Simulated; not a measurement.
## Run report: As, single-point calculation

The run: single-point calculation of As (Fd-3m, 2 atoms in the cell). Method and program: DFT, LDA, PAW with the program's default frozen-core files, scalar-relativistic, no spin polarisation.

Its volume is 0.85 times that of the source entry. It belongs to a series of runs on one base structure; here: volume scaled by 0.85, PAW files. Figures and captions count atoms from 1; the log counts them from 0 in places.

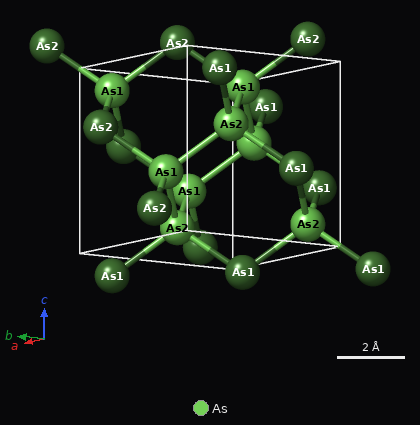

*The structure (ball-and-stick view of the cell 4 times as large as that of the calculation, set on its symmetry axes, seen at an oblique angle; neighbours outside the cell are drawn fainter; atoms are numbered from 1 in the order of the input). An atom can appear more than once, as a periodic image.*

Input:
```yaml
crystal:
  lattice:
    - [0.0, 2.8224984091, 2.8224984091]
    - [2.8224984091, 0.0, 2.8224984091]
    - [2.8224984091, 2.8224984091, 0.0]
  atoms:
    - { symbol: As, position: [-0.125, -0.125, -0.125] }
    - { symbol: As, position: [0.125, 0.125, 0.125] }
kpoints:
  mp_grid: { grid: [13, 13, 13] }
scf:
  occupations: { method: fermi_dirac, width: 0.05 }
hamiltonian:
  xc: lda
  pseudopotentials: { kind: paw }
output:
  forces: true
  stress: true
  eigenvalues: true
  populations: true
  write_density: true
  write_potential: true
  elf: true
  volumetric_format: npy
```

Command:
```bash
dft run input.yaml --threads 1 --pin off --max-ram 2048MiB --backend cpu --events-out ev --progress --plain --runs-dir out
```

The program's output:
```
Engine: dft, aarch64-unknown-linux-gnu
Pseudopotentials: kind: paw
Pseudopotential: As, paw, valence charge 15, recommended cutoff 420 eV (normal), As.paw
Functional definition: SPW92
  exchange = slater_x
  correlation = pw_c
Crystal: 2 atoms, lattice volume = 44.971 Å³
Basis set: ecut = 420 eV, 893 PW (Γ)
Bands: 19, of which v1, the nominal top of the filled ones, is band 15 counted from 1 (14 counted from 0)
Symmetry: 48 space group operations
Space group: Fd-3m (ITA 227), of the structure as read, at distance tolerance 3.6e-5 Å
k-points: 84 of 2197
Non-local potential: As, projectors of the file, l = 0: 2, l = 1: 2, l = 2: 3, l = 3: 1
PAW form: soft (Blöchl's): semilocal exchange-correlation on the pseudo side does not see the compensation charge
PAW frozen core: As, regenerated for the run's functional, and the local potential with it (the file was generated under x = pbe(κ = 0.804, μ = 0.2195149727645171), c = pbe(β = 0.06672455060314922))
PAW one-centre angular grid: As, 590 points (default); XC on 64 Gauss nodes
Initial density: superposition of atomic densities (neutral atoms: chi_scale 0, normalization atom), corrected by the library's trained network
Initial wavefunctions: pseudopotential atomic-orbital guess
Functional: x = slater, c = lda
SCF iter   1: F=—  HF=-9546.285423 eV  |F-HF|=—  |Δ(HF+E_count)|=         —  Δρ=4.95e-3  dr2=5.59e-3  ethr=1.77e-3  ⟨swp⟩=5.7  Hψ=7618  notcnv=0
preconditioner: auto → Kerker (q_TF=auto, 2.550 Å⁻¹)  [metal: Δε(μ)=0.065 eV  Ē_g=10.548 eV  σ=0.050 eV  W_gap=0.31  n_scr=14 (ndim 8)  ℏωp=17.5 eV  f_vac=0.026  D(μ)=0.84/eV (n_scr^D=0)]
SCF iter   2: F=—  HF=-9546.283304 eV  |F-HF|=—  |Δ(HF+E_count)|=   2.12e-3  Δρ=2.92e-3  dr2=2.06e-3  ethr=1.86e-5  ⟨swp⟩=1.0  Hψ=2274  notcnv=0
SCF iter   3: F=—  HF=-9546.282566 eV  |F-HF|=—  |Δ(HF+E_count)|=   7.38e-4  Δρ=4.56e-4  dr2=7.28e-5  ethr=6.86e-6  ⟨swp⟩=2.6  Hψ=2877  notcnv=0
SCF iter   4: F=—  HF=-9546.282509 eV  |F-HF|=—  |Δ(HF+E_count)|=   5.74e-5  Δρ=9.64e-5  dr2=3.13e-6  ethr=2.43e-7  ⟨swp⟩=2.0  Hψ=2866  notcnv=0
SCF iter   5: F=—  HF=-9546.282490 eV  |F-HF|=—  |Δ(HF+E_count)|=   1.88e-5  Δρ=5.40e-5  dr2=8.06e-7  ethr=1.04e-8  ⟨swp⟩=2.0  Hψ=2867  notcnv=0
SCF iter   6: F=-9546.282490 eV  HF=-9546.282490 eV  |F-HF|=5.51e-9  |Δ(HF+E_count)|=   6.25e-7  Δρ=6.83e-6  dr2=1.59e-8  ethr=3.33e-10  ⟨swp⟩=6.3  Hψ=10005  notcnv=0
SCF 1 converged in 6 iterations: F = -9546.282490 eV  dr2 = 1.59e-8
  greatest PAW one-centre occupation: 0.999 electrons in one spin orbital (limit 2), on the As atom at site 1 (counted from 0), in its partial waves of l = 2
```

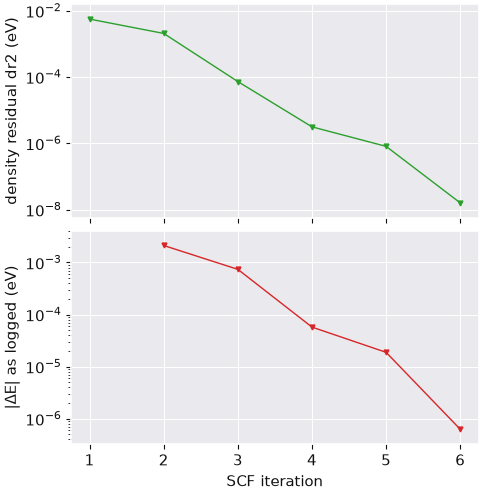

*Convergence of the self-consistent field: density residual dr2 and size of the energy change against the SCF iteration.*

The residual falls at every step.

```
SCF converged after 6 iterations
Free energy (F): -9546.282490 eV
Harris-Foulkes:  -9546.282490 eV  (|F-HF|=5.51e-9)
Internal energy: -9546.275272 eV  (E = F + TS)
E sigma→0 (E₀):  -9546.278881 eV
Entropy (-TS):   -0.007218 eV (-3.609 meV/atom)
Fermi energy:    10.033406 eV
--- Per-component energies (eV) ---
  E_band       = -499.332800
  E_kinetic    = 210.209008
  E_local      = -3670.935419  (includes V_loc(G=0)·N_el)
  E_nonlocal   = -1331.134319
  E_hartree    = 1998.272960
  E_xc         = -159.964850
  E_vxc        = -161.568698  (∫ρ·V_xc dr)
  E_paw        = -3505.144906  (= ΣΔE_a)
  E_vpaw       = 457.559352  (= ΣTr[D̂ρ^β])
  E_aug_tail   = 0.000016  (compensation charges beyond the density's cutoff)
  E_ewald      = -3091.728221
  E_core_change = 4.150460  (= ΣΔE_core)
  E_smearing   = -0.007218  (= −TS)
  E_closure    = 0.000000  (closes the sum)
  Σ components = -9546.282490   (vs F -9546.282490, Δ=0.00e0)
--- Forces (eV/Å), atoms counted from 1 ---
  atom   1  As     0.00000000    -0.00000000     0.00000000
  atom   2  As     0.00000000    -0.00000000    -0.00000000
  max |Σ_I F_I| component: 4.63e-17 eV/Å
--- Stress (GPa, compression-positive) ---
       12.241189       0.000000      -0.000000
       -0.000000      12.241189      -0.000000
        0.000000      -0.000000      12.241189
  P = ⅓ Tr σ = 12.2412 GPa (122.412 kbar)
--- Band table (eV; the first three rows and the last of 84) ---
  k-point 0: bands = ["-26.5942", "-26.5942", "-26.5942", "-26.5673", "-26.5673", "-26.4650", "-26.4650", "-26.4618", "-26.4618", "-26.4618", "-5.6411", "5.1811", "7.2981", "7.2981", "7.2981", "10.3348", "10.3348", "10.3348", "14.8105"]
  k-point 1: bands = ["-26.5956", "-26.5956", "-26.5936", "-26.5654", "-26.5654", "-26.4692", "-26.4692", "-26.4624", "-26.4580", "-26.4580", "-5.5749", "4.6029", "7.1889", "7.1889", "7.5623", "10.4905", "10.4905", "10.5188", "15.1490"]
  k-point 2: bands = ["-26.5986", "-26.5986", "-26.5918", "-26.5610", "-26.5610", "-26.4746", "-26.4746", "-26.4643", "-26.4536", "-26.4536", "-5.3791", "3.4819", "6.9319", "6.9319", "7.7311", "10.8606", "10.8606", "11.1951", "15.9568"]
  k-point 83: bands = ["-26.6184", "-26.6167", "-26.5471", "-26.5341", "-26.5227", "-26.5125", "-26.5092", "-26.4986", "-26.4343", "-26.4327", "-2.4179", "-1.7120", "3.9540", "4.3368", "11.1227", "11.4831", "12.7075", "13.4334", "17.5862"]
--- Löwdin populations: 2 sites ---
  site symbol       q [e]
     0     As     14.9355
     1     As     14.9355
  spilling = 0.004301 (of n_electrons = 30.000000)
```

File populations.tsv:
```
# site	symbol	l	j	q
# orbitals = lowdin
# n_electrons = 30.000000
# spilling = 0.004301
0	As	0_4S	-	1.765232
0	As	1_4P	-	3.172040
0	As	2_3D	-	9.998221
1	As	0_4S	-	1.765232
1	As	1_4P	-	3.172040
1	As	2_3D	-	9.998221
```

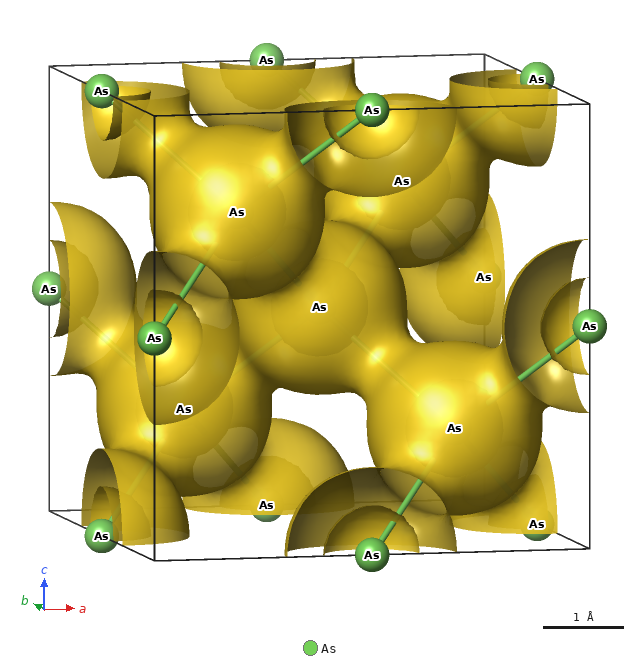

*Isosurface of the ELF at 0.55 (yellow), seen slightly off an axis. Only the valence region is drawn (cores and ρ < 0.01 e/Å³ removed). Sticks mark near contacts. The outline is the cell set on symmetry axes.*

Profiles from the grid: As–As (2.44 Å): the ELF peaks at about 0.65 between the atoms. The plotted fields are those of the smooth pseudo-waves, so they aren't physical inside the PAW spheres.

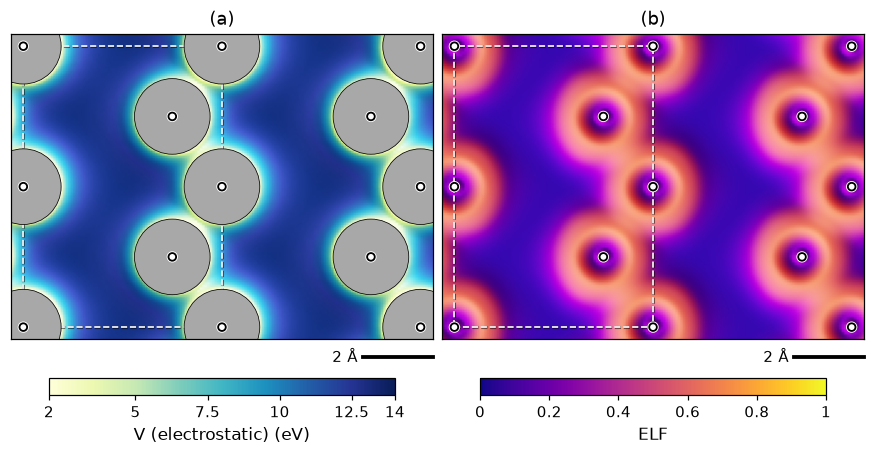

*(a) electrostatic potential (local pseudopotential plus Hartree) felt by an electron; (b) ELF on the (110) plane of the conventional cell. Circles mark the nuclei in the plane (As). Grey discs, where drawn, cover atomic cores.*

Atoms in the plane: As. As–As (2.44 Å): the ELF peaks at about 0.65 between the atoms. Outside the cores the potential energy rises away from the atoms and is highest about 2.4 Å from the nearest atoms; outside the discs it spans about 12 eV, and its zero is arbitrary.

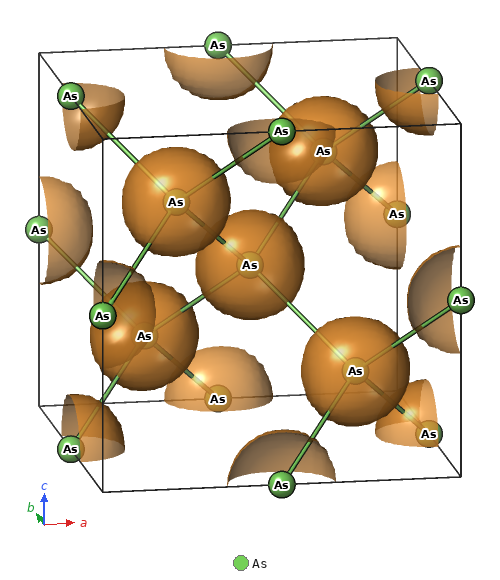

*Isosurface of the valence electron density at 0.8 e/Å³ (orange), seen slightly off an axis. Sticks mark near contacts. The outline is the cell set on symmetry axes.*

At this value the density breaks into separate islands; it holds about 75 % of the electrons treated as valence. It is pinched off along the As–As (2.44 Å) contacts. On the grid the lowest density along these lines, outside the cores, is 0.53 e/Å³ (As–As, 2.44 Å).

Results in brief:

- outcome: converged
- space group (tolerance 0.01 Å): Fd-3m (227)
- electrons treated: 30
- free energy: −9546.2825 eV
- Fermi energy: 10.033 eV
- pressure: 12.24 GPa
- largest force (length of the vector): under 0.001 eV/Å
- hardware: 1 thread of Arm Neoverse V1, 112 GiB of memory available, shared host
- wall time: 5.5 s
- peak memory: 0.33 GiB

The cell is under a pressure of 12.2 GPa at this level, so it is not at its volume of zero pressure.
